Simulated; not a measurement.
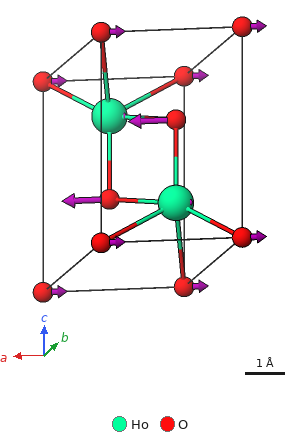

Normal modes of solid Ho₂O₃ (a generated structure), at the zone centre. The optical levels lie at 100 (×2), 179, 190 (×2), 214, 442 (×2), 465, 473, 491 (×2) cm⁻¹. One mode is drawn. The purple arrows give the relative displacements of the atoms. A ball-and-stick model of the cell of the calculation, seen from a free direction.

The calculation used DFT PBE, scalar-relativistic, plane waves, PAW; 4f electrons in the core of a trivalent norm-conserving potential. (plane-wave cutoff 690 eV; k-point mesh 6 × 6 × 4; occupations fixed; no spin polarisation)

Frequencies are those without the non-analytic (LO–TO) term.

To which level does it belong?

The level at 442 cm⁻¹. This is the E_u mode (doubly degenerate; one member of the set is drawn), optical level 5 of 8, counted from below, infrared-active by symmetry. The O (2d) sublattice moves against the O (1a) and Ho sublattices, along a; it stretches short Ho–O bonds (2.19 Å); the kinetic energy is shared as O 95 %, Ho 5 %. Its infrared intensity is 28 (D/Å)²/amu for the set.

Cost: the PBE phonon run behind this took 15 min (wall time) on one thread of AMD EPYC (Zen 3), with a peak memory of 1 GiB. The command was `dft run input.yaml --threads 1 --pin off --max-ram 2560MiB --backend cpu --events-out ev --progress --plain --runs-dir out`. The host was shared, so the time is rough. The program was a development build.
